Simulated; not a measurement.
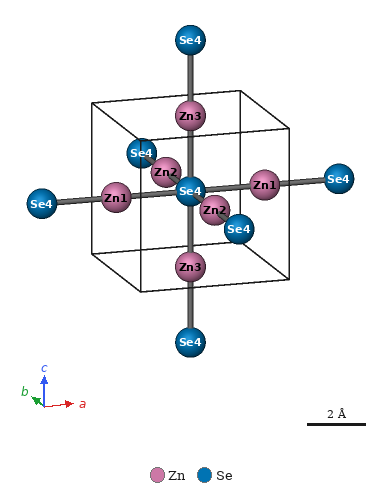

Figure 1. The structure as given in the input (ball-and-stick view of the cell of the calculation, seen slightly off an axis; bonded neighbours outside the cell are drawn too; atoms are numbered from 1 in the order of the input). An atom can appear more than once, as a periodic image. Near neighbours in the periodic cell (some may lie outside the picture): Zn has 2 Se at 2.71 Å; Se has 6 Zn at 2.71 Å.

## Band-structure calculation, with input and output: Zn3Se

Zn3Se (Pm-3m, 4 atoms in the cell), computed with DFT PBE, scalar-relativistic, plane waves, PAW, no spin polarisation.

The structure was made by a generator, so it may or may not be a known phase. Figures and captions count atoms from 1; the log counts them from 0 in places.

## Input file
```yaml
crystal:
  lattice:
    - [5.4204431768, 0.0, 0.0]
    - [0.0, 5.4204431768, 0.0]
    - [0.0, 0.0, 5.4204431768]
  atoms:
    - { symbol: Zn, position: [0.0, 0.5, 0.5] }
    - { symbol: Zn, position: [0.5, 0.0, 0.5] }
    - { symbol: Zn, position: [0.5, 0.5, 0.0] }
    - { symbol: Se, position: [0.5, 0.5, 0.5] }
basis:
  ecutwfc: 420
kpoints:
  mp_grid: { grid: [8, 8, 8] }
  band_path:
    path:
      - [[0.0, 0.0, 0.0], [0.0, 0.5, 0.0], [0.5, 0.5, 0.0], [0.0, 0.0, 0.0], [0.5, 0.5, 0.5], [0.0, 0.5, 0.0]]
      - [[0.5, 0.5, 0.5], [0.5, 0.5, 0.0]]
    npoints: 14
hamiltonian:
  xc: pbe
scf:
  occupations: { method: gaussian, width: 0.1 }
  n_extra_bands: 10
output:
  forces: true
  stress: true
  eigenvalues: true
  populations: true
  dos: { projected: true, de: 0.02, nscf_kmesh: { grid: [10, 10, 10] } }
  bader: true
  write_density: true
  write_potential: true
  elf: true
  volumetric_format: npy
```

Launch command:
```bash
dft run input.yaml --threads 1 --pin off --max-ram 2560MiB --backend cpu --events-out ev --progress --plain --runs-dir out
```

## Output
```
scf.n_extra_bands = 10 over 26 filled bands (N_el = 52.0): the run solves 36 bands
Engine: dft, aarch64-unknown-linux-gnu
Pseudopotentials: kind: paw
Pseudopotential: Zn, paw, valence charge 12, recommended cutoff 420 eV (normal), Zn.paw
Pseudopotential: Se, paw, valence charge 16, recommended cutoff 420 eV (normal), Se.paw
Functional definition: PBE
  parameter kappa = 0.804
  parameter beta = 0.06672455060314922
  exchange = pbe_x(kappa = kappa, mu = beta*pi^2/3)
  correlation = pbe_c(beta = beta)
Crystal: 4 atoms, lattice volume = 159.259 Å³
Basis set: ecut = 420 eV, 3119 PW (Γ), exchange–correlation on 80×80×80 points (8 copies of the dense FFT grid, shifted against one another)
Bands: 36, of which v1, the nominal top of the filled ones, is band 26 counted from 1 (25 counted from 0)
Symmetry: 48 space group operations
Space group: Pm-3m (ITA 221), of the structure as read, at distance tolerance 5.4e-5 Å
k-points: 35 of 512
Non-local potential: Zn, projectors of the file, l = 0: 2, l = 1: 2, l = 2: 3, l = 3: 1
Non-local potential: Se, projectors of the file, l = 0: 2, l = 1: 2, l = 2: 3, l = 3: 1
PAW form: soft (Blöchl's): semilocal exchange-correlation on the pseudo side does not see the compensation charge
PAW one-centre angular grid: Zn, 590 points (default); XC on 64 Gauss nodes
PAW one-centre angular grid: Se, 590 points (default); XC on 64 Gauss nodes
Initial density: superposition of atomic densities (neutral atoms: chi_scale 0, normalization atom), corrected by the library's trained network
Initial wavefunctions: pseudopotential atomic-orbital guess
Functional: x = pbe(κ = 0.804, μ = 0.2195149727645171), c = pbe(β = 0.06672455060314922)
SCF iter   1: F=—  HF=-15423.808384 eV  |F-HF|=—  |Δ(HF+E_count)|=         —  Δρ=2.68e-3  dr2=1.55e-2  ethr=1.77e-3  ⟨swp⟩=7.3  Hψ=6209  notcnv=0  defer=27
preconditioner: auto → LDOS  [metal: Δε(μ)=0.045 eV  Ē_g=10.141 eV  σ=0.100 eV  W_gap=0.24  n_scr=26 (ndim 8)  ℏωp=19.1 eV  f_vac=0.307  D(μ)=2.06/eV (n_scr^D=6)  β→1.0]
SCF iter   2: F=—  HF=-15423.811351 eV  |F-HF|=—  |Δ(HF+E_count)|=   2.97e-3  Δρ=2.83e-3  dr2=8.41e-3  ethr=2.97e-5  ⟨swp⟩=2.0  Hψ=2432  notcnv=0  defer=85
SCF iter   3: F=—  HF=-15423.808687 eV  |F-HF|=—  |Δ(HF+E_count)|=   2.66e-3  Δρ=1.75e-3  dr2=2.91e-3  ethr=1.62e-5  ⟨swp⟩=2.0  Hψ=1849  notcnv=0  defer=85
SCF iter   4: F=—  HF=-15423.807605 eV  |F-HF|=—  |Δ(HF+E_count)|=   1.08e-3  Δρ=5.94e-4  dr2=4.17e-4  ethr=5.59e-6  ⟨swp⟩=2.0  Hψ=2102  notcnv=0  defer=73
SCF iter   5: F=—  HF=-15423.807555 eV  |F-HF|=—  |Δ(HF+E_count)|=   4.96e-5  Δρ=1.52e-4  dr2=2.63e-5  ethr=8.03e-7  ⟨swp⟩=2.0  Hψ=1859  notcnv=0  defer=73
SCF iter   6: F=—  HF=-15423.807578 eV  |F-HF|=—  |Δ(HF+E_count)|=   2.25e-5  Δρ=2.64e-5  dr2=1.14e-6  ethr=5.06e-8  ⟨swp⟩=2.0  Hψ=2069  notcnv=0  defer=73
SCF iter   7: F=-15423.807580 eV  HF=-15423.807580 eV  |F-HF|=3.36e-7  |Δ(HF+E_count)|=   1.97e-6  Δρ=5.19e-6  dr2=7.70e-8  ethr=1.92e-10  ⟨swp⟩=11.2  Hψ=9469  notcnv=0
SCF 1 converged in 7 iterations: F = -15423.807580 eV  dr2 = 7.70e-8
  greatest PAW one-centre occupation: 1.000 electrons in one spin orbital (limit 2), on the Se atom at site 3 (counted from 0), in its partial waves of l = 2
```

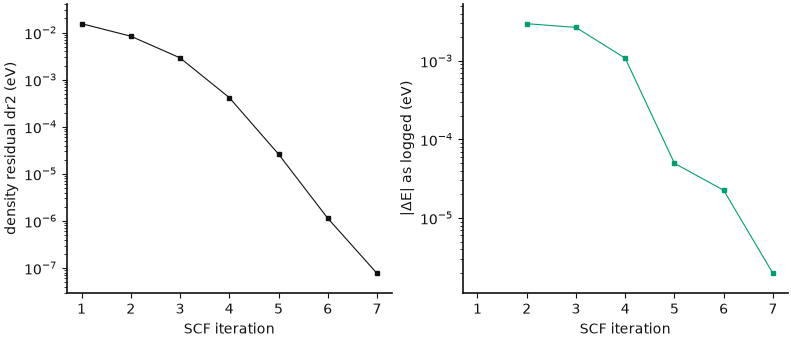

Figure 2. Convergence of the self-consistent field: density residual dr2 and size of the energy change against the SCF iteration. The residual falls at every step.

```
NSCF: frozen V_eff on 86 k-points
NSCF: frozen V_eff on 56 k-points
SCF converged after 7 iterations
Free energy (F): -15423.807580 eV
Harris-Foulkes:  -15423.807580 eV  (|F-HF|=3.36e-7)
Internal energy: -15423.797608 eV  (E = F + TS)
E sigma→0 (E₀):  -15423.802594 eV
Entropy (-TS):   -0.009973 eV (-2.493 meV/atom)
Fermi energy:    2.986819 eV
--- Per-component energies (eV) ---
  E_band       = -610.954939
  E_kinetic    = 505.070151
  E_local      = -10577.902849  (includes V_loc(G=0)·N_el)
  E_nonlocal   = 1243.454314
  E_hartree    = 4714.945344
  E_xc         = -510.271976
  E_vxc        = -245.629965  (∫ρ·V_xc dr)
  E_paw        = -7390.913370  (= ΣΔE_a)
  E_vpaw       = -965.839667  (= ΣTr[D̂ρ^β])
  E_aug_tail   = -0.001659  (compensation charges beyond the density's cutoff)
  E_ewald      = -3408.177563
  E_smearing   = -0.009973  (= −TS)
  E_closure    = -0.000000  (closes the sum)
  Σ components = -15423.807580   (vs F -15423.807580, Δ=0.00e0)
--- Forces (eV/Å), atoms counted from 1 ---
  atom   1  Zn     0.00000000     0.00000000     0.00000000
  atom   2  Zn     0.00000000    -0.00000000    -0.00000000
  atom   3  Zn     0.00000000     0.00000000     0.00000000
  atom   4  Se    -0.00000000     0.00000000     0.00000000
  max |Σ_I F_I| component: 1.07e-28 eV/Å
--- Stress (GPa, compression-positive) ---
        0.000311      -0.000000      -0.000000
       -0.000000       0.000311       0.000000
       -0.000000       0.000000       0.000311
  P = ⅓ Tr σ = 0.0003 GPa (0.003 kbar)
--- Band table (eV; the first three rows and the last of 35) ---
  k-point 0: bands = ["-45.8486", "-45.8486", "-45.8486", "-45.8485", "-45.8485", "-11.0802", "-4.2603", "-4.2603", "-4.2603", "-4.2295", "-4.2295", "-4.1831", "-4.1831", "-4.1802", "-4.1802", "-4.1802", "-4.1408", "-4.0907", "-4.0907", "-4.0907", "-4.0180", "-1.2624", "-1.2624", "-1.2624", "-0.4701", "0.9661", "0.9661", "6.0298", "6.0298", "6.0298", "7.1699", "7.1699", "7.1699", "8.1951", "9.1780", "9.1780"]
  k-point 1: bands = ["-45.8486", "-45.8486", "-45.8486", "-45.8485", "-45.8485", "-11.0698", "-4.2591", "-4.2571", "-4.2571", "-4.2290", "-4.2261", "-4.2119", "-4.1829", "-4.1814", "-4.1807", "-4.1807", "-4.1433", "-4.1004", "-4.1004", "-4.0907", "-4.0287", "-1.6290", "-1.2364", "-1.2364", "-0.2185", "0.9859", "1.3267", "5.7600", "5.9428", "5.9428", "6.8671", "6.9485", "6.9485", "8.5495", "9.2178", "9.6849"]
  k-point 2: bands = ["-45.8486", "-45.8486", "-45.8486", "-45.8485", "-45.8485", "-11.0441", "-4.3028", "-4.2559", "-4.2472", "-4.2472", "-4.2264", "-4.2169", "-4.1844", "-4.1826", "-4.1825", "-4.1825", "-4.1504", "-4.1250", "-4.1250", "-4.0907", "-4.0437", "-2.0773", "-1.1726", "-1.1726", "-0.0263", "1.0356", "2.2678", "5.3358", "5.6607", "5.6607", "6.3334", "6.7402", "6.7402", "9.1324", "9.3236", "9.8653"]
  k-point 34: bands = ["-45.8486", "-45.8486", "-45.8486", "-45.8485", "-45.8485", "-10.8569", "-4.5737", "-4.5737", "-4.5737", "-4.2339", "-4.2172", "-4.2172", "-4.2172", "-4.1712", "-4.1712", "-4.1680", "-4.1680", "-4.1680", "-4.1160", "-4.1160", "-4.1160", "-1.9615", "-1.9615", "-1.9615", "3.0350", "3.0350", "3.0350", "4.4799", "4.4799", "4.4799", "6.5252", "6.6041", "7.3898", "7.3898", "9.7021", "9.7021"]
--- Löwdin populations: 4 sites ---
  site symbol       q [e]
     0     Zn     11.5531
     1     Zn     11.5531
     2     Zn     11.5531
     3     Se     16.8663
  spilling = 0.009121 (of n_electrons = 52.000000)
--- Bader charges: 4 sites ---
  site symbol  charge [e]  shift [e]
     0     Zn      0.2022     0.0009
     1     Zn      0.2022     0.0009
     2     Zn      0.2022     0.0009
     3     Se     -0.6067     0.0027
  estimated error of the sums over rays = 1.5e-4 e
```

## File bader_charges.tsv
```
# site	symbol	x_ang	y_ang	z_ang	partial_charge_e	electrons	volume_ang3	relative_density_drop	shared_charge_e	partial_wave_shift_e
# quadrature_error_electrons = 1.5e-4
0	Zn	0.0000	2.7102	2.7102	0.20222	29.79778	35.97	-	0.20222	0.00090
1	Zn	2.7102	0.0000	2.7102	0.20222	29.79778	35.97	-	0.20222	0.00090
2	Zn	2.7102	2.7102	0.0000	0.20222	29.79778	35.97	-	0.20222	0.00090
3	Se	2.7102	2.7102	2.7102	-0.60667	34.60667	29.94	-	-0.60667	0.00270
```

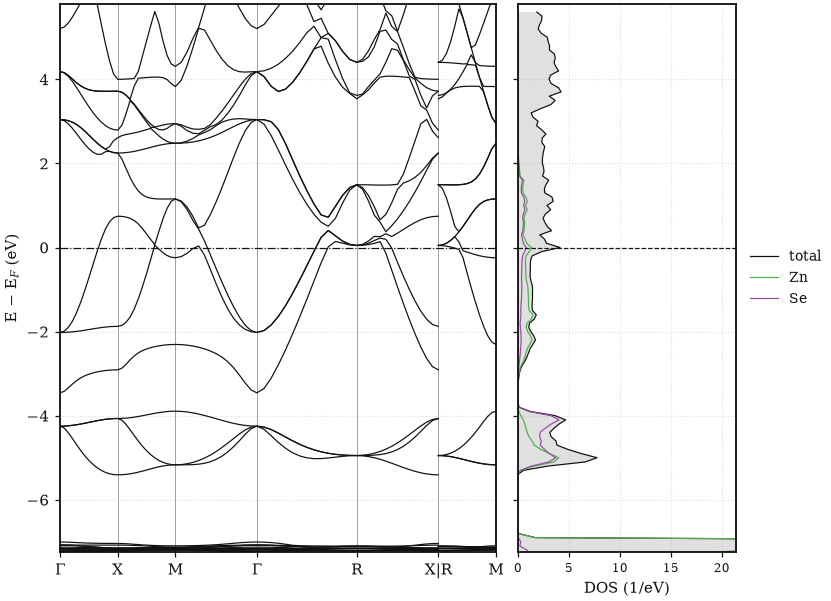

Figure 3. Band structure along Γ–X–M–Γ–R–X|R–M and density of states (projected on Löwdin-orthogonalised atomic shells), with energies from the Fermi level. Bands cross the Fermi level: a metal at this level of theory.

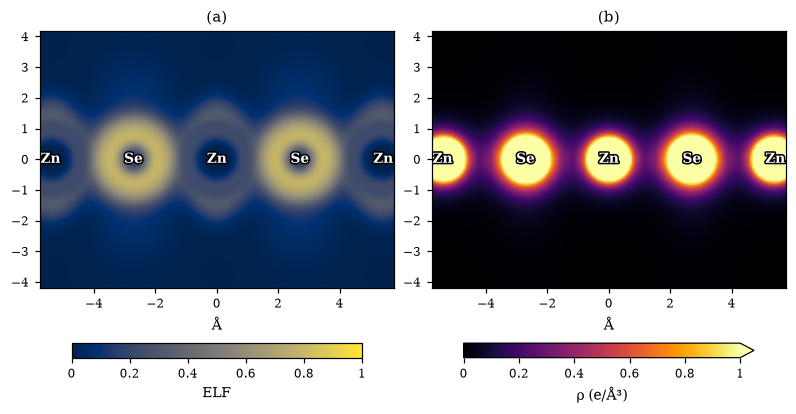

Figure 4. (a) ELF; (b) valence electron density on the (110) plane of the conventional cell. Zn–Se (2.71 Å): the density is about 0.31 e/Å³ at the midpoint, with its minimum of 0.26 e/Å³ about 1.2 Å from Zn; the ELF is about 0.50 at the midpoint (a polar contact without a shared pair, in a metal). The density dies away to nearly zero in the voids. In a PAW calculation such maps are meaningful between the atoms, not at the nuclei.

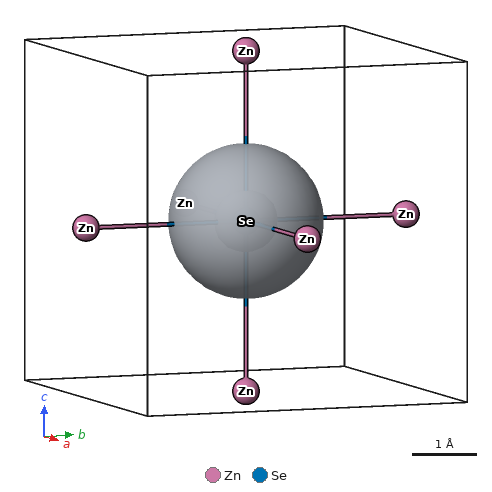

Figure 5. Isosurface of the ELF at 0.6 (grey), seen slightly off an axis. Only the valence region is drawn (cores and ρ < 0.01 e/Å³ removed). Sticks mark near contacts. The outline is the cell set on symmetry axes. Values along some short contacts: Zn–Se (2.71 Å): the ELF is about 0.50 at the midpoint (a polar contact without a shared pair, in a metal).

## Summary

```json
{"quantity": "outcome", "value": "converged"}
{"quantity": "space group (tolerance 0.01 Å)", "value": "Pm-3m (221)"}
{"quantity": "electrons treated", "value": "52"}
{"quantity": "free energy", "value": "−15423.8076 eV"}
{"quantity": "Fermi energy", "value": "2.987 eV"}
{"quantity": "gap on the k-point mesh", "value": "none (metallic)"}
{"quantity": "pressure", "value": "0.00 GPa"}
{"quantity": "largest force (length of the vector)", "value": "under 0.001 eV/Å"}
{"quantity": "hardware", "value": "1 thread of Arm Neoverse V2, 64 GiB of memory available, shared host"}
{"quantity": "wall time", "value": "67 s"}
{"quantity": "peak memory", "value": "0.55 GiB"}
```
